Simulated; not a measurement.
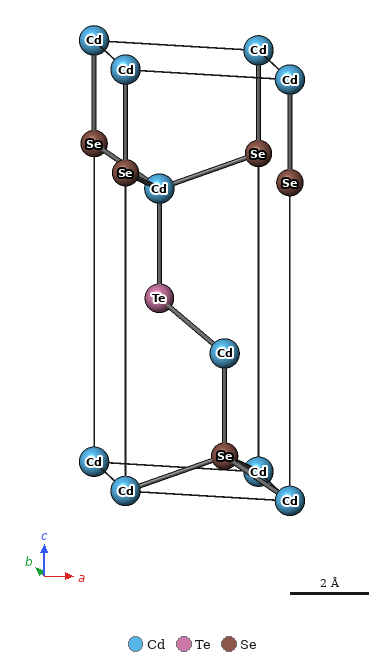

Phonons of a crystal of Cd₃TeSe₂ (a generated structure), space group P3m1 (No. 156), at the zone centre. Style: ball-and-stick. Shown: the cell of the calculation, slightly off an axis.

Level of theory: DFT PBE, scalar-relativistic, plane waves, PAW. (plane-wave cutoff 420 eV; k-point mesh 12 × 12 × 4; occupations gaussian; smearing width 0.01 eV; no spin polarisation)

Frequencies are those without the non-analytic (LO–TO) term.

> Give the spectrum at this point.

The calculation's cell holds 6 atoms, so there are 15 optical modes, in 10 levels. The optical modes span 5E + 5A₁. No level is unstable.

```tsv
level	symmetry	frequency (cm⁻¹)	activity
1	E	28	infrared- and Raman-active
2	E	33	infrared- and Raman-active
3	A₁	92	infrared- and Raman-active
4	A₁	97	infrared- and Raman-active
5	A₁	141	infrared- and Raman-active
6	E	142	infrared- and Raman-active
7	E	146	infrared- and Raman-active
8	E	149	infrared- and Raman-active
9	A₁	163	infrared- and Raman-active
10	A₁	178	infrared- and Raman-active
```

The displacement patterns (one member of each degenerate set), 6 of the levels:

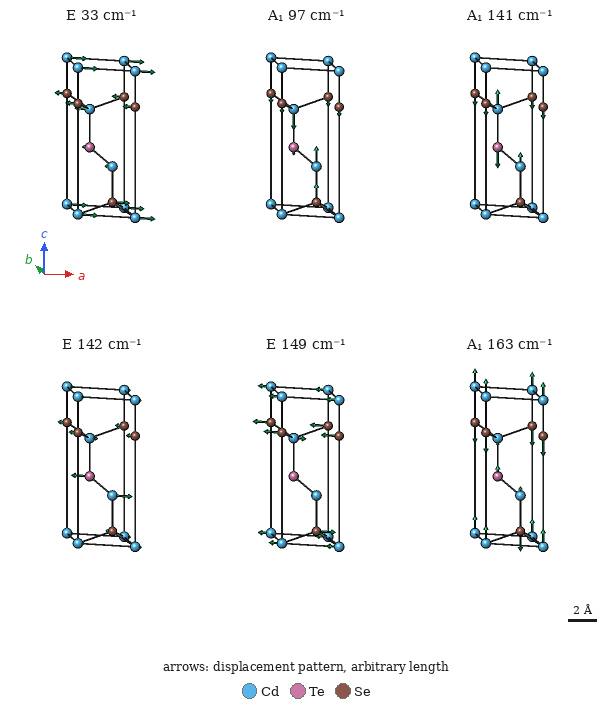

Timing: a run of the PBE phonon calculation behind this needed 31 min (wall time) on 4 threads of Arm Neoverse V2, with a peak memory of 4.4 GiB. Command: `dft run input.yaml --threads 4 --pin off --max-ram 8192MiB --backend cpu --events-out ev --progress --plain --runs-dir out`. The host was shared, so the time is rough. The program was a development build.
